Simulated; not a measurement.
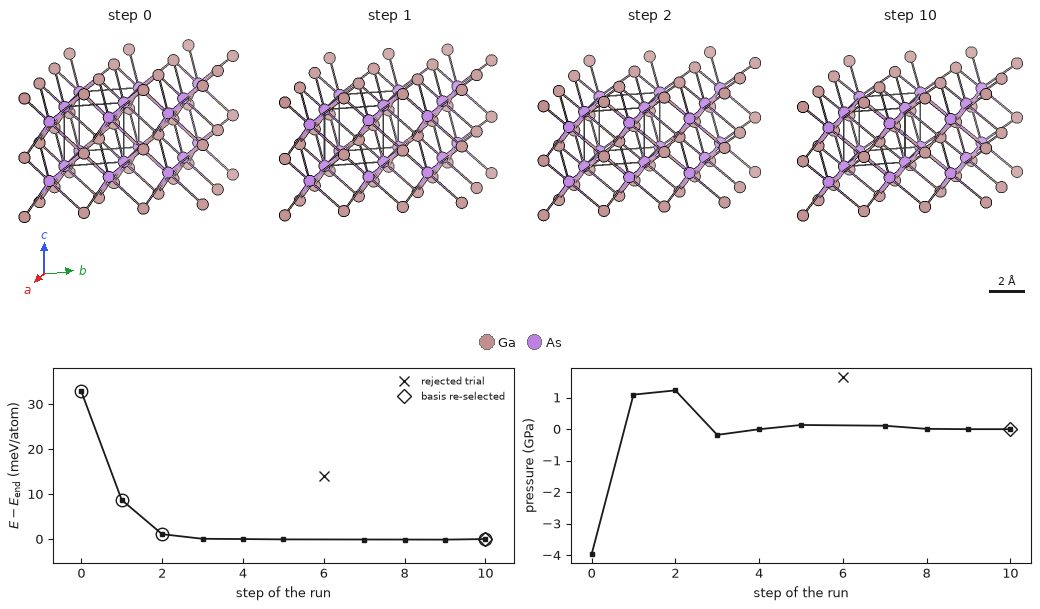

Frames of a relaxation of crystalline GaAs (a generated structure, set up in P-6m2), marked on the history of the run. The picture is a ball-and-stick view of the cell of the calculation, repeated 2 × 2 × 1 with one cell outlined, seen slightly off an axis.

The run lets cell and atoms move.

These are results of Kohn-Sham DFT of a periodic cell, PBEsol, built-in PAW, not measurements.

The input:
```yaml
crystal:
  lattice:
    - [3.60640121, 0.0, 0.0]
    - [-1.8032006, 3.12323506, 0.0]
    - [0.0, 0.0, 3.57319416]
  atoms:
    - { symbol: Ga, position: [0.33333333, 0.66666667, 0.5] }
    - { symbol: As, position: [0.0, 0.0, 0.0] }
hamiltonian:
  xc: pbesol
  pseudopotentials: { kind: paw }
kpoints:
  mp_grid: { grid: [9, 9, 8] }
scf:
  occupations: { method: fermi_dirac, width: 0.05 }
output:
  forces: true
  stress: true
  eigenvalues: true
relax:
  f_tol: 0.01
  max_steps: 40
  cell: { stress_tol: 0.05 }
```

Command:
```bash
dft run input.yaml --threads 2 --pin off --max-ram 5632MiB --backend cpu --events-out ev --progress --plain --runs-dir out
```

> Describe the path.

The atoms keep their places relative to the cell (all moves are under 0.005 Å). The drawn cell changes as follows: a = b 3.606 → 3.705 Å (+2.7 %), c 3.573 → 3.268 Å (−8.5 %); the volume changes by −3.5 %. Near-neighbour distances that change, for instance: As–As 3.573 → 3.268 Å, As–Ga 2.744 → 2.692 Å. Bond angles that change, for instance: Ga–As–Ga 81.3° → 74.7°, As–Ga–As 81.3° → 74.7°, As–Ga–As 82.2° → 87.0°. The space group stays P-6m2 (No. 187). After 8 accepted moves (10 points after the start) the energy has fallen by 32.8 meV per atom. All forces vanish by symmetry, so only the cell relaxes. Pressure: −3.98 GPa at the start and 0.00 GPa at the end. The line search rejected the trial step at point 6 of the run, counted from 0. The SCF was repeated once at an unchanged geometry on a basis and grid sized afresh for the cell, which shifted the energy by 0.1 meV per atom at most. From step 0 to 1: volume −6.4 %, energy −24.1 meV per atom. From step 1 to 2: volume +1.1 %, energy −7.6 meV per atom. From step 2 to 10: volume +2.0 %, energy −1.1 meV per atom.

Cost: the PBEsol cell relaxation behind this (2 atoms in its input) took 24 s of wall time on 2 threads of Arm Neoverse V2, with a peak memory of 0.37 GiB. The host was shared, and the program was a development build.
